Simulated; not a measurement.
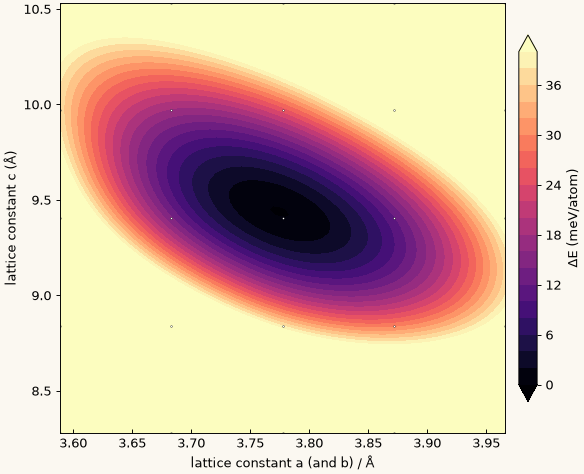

GdAg2 (I4/mmm, No. 139; 3 atoms in the cell). The energy is mapped over the lattice constants a and c of the conventional cell. The first coordinate is: lattice constant a (and b); the second: lattice constant c. Nothing is relaxed (fractional coordinates fixed). The scan uses a 5 × 5 grid. Energies: meV/atom, counted from the lowest grid point. Open f shells are treated without U or spin-orbit coupling. The calculation used an electronic-structure code, DFT PBE, scalar-relativistic, plane waves, PAW. Settings: cutoff 420 eV, k-mesh 14×14×14, gaussian smearing 0.15 eV, spin-polarised.

In the figure: filled contours, dots at the grid points, one colour for all values above the top of the scale. Between grid points the surface is interpolated.

Question: Estimate the position of the minimum and the force constants in these coordinates.

Answer: The interpolated minimum is at lattice constant a (and b) ≈ 3.777 Å, lattice constant c ≈ 9.40 Å. The curvatures there are about 8.7 eV/Å² and 0.56 eV/Å², with a cross term of about 1.2 eV/Å² (per cell of 3 atoms). Round the minimum the valley is somewhat tilted: raising lattice constant a (and b) shifts the best value of lattice constant c downwards (coupling k₁₂/√(k₁₁k₂₂) about 0.5).

The run behind this (3 atoms in its input) took 14 min of wall time on 4 threads of Arm Neoverse V1. The command was `dft run input.yaml --threads 4 --pin off --max-ram 10240MiB --backend cpu --events-out ev --progress --plain --runs-dir out`. The host was shared, so the time is rough. The program was a development build.
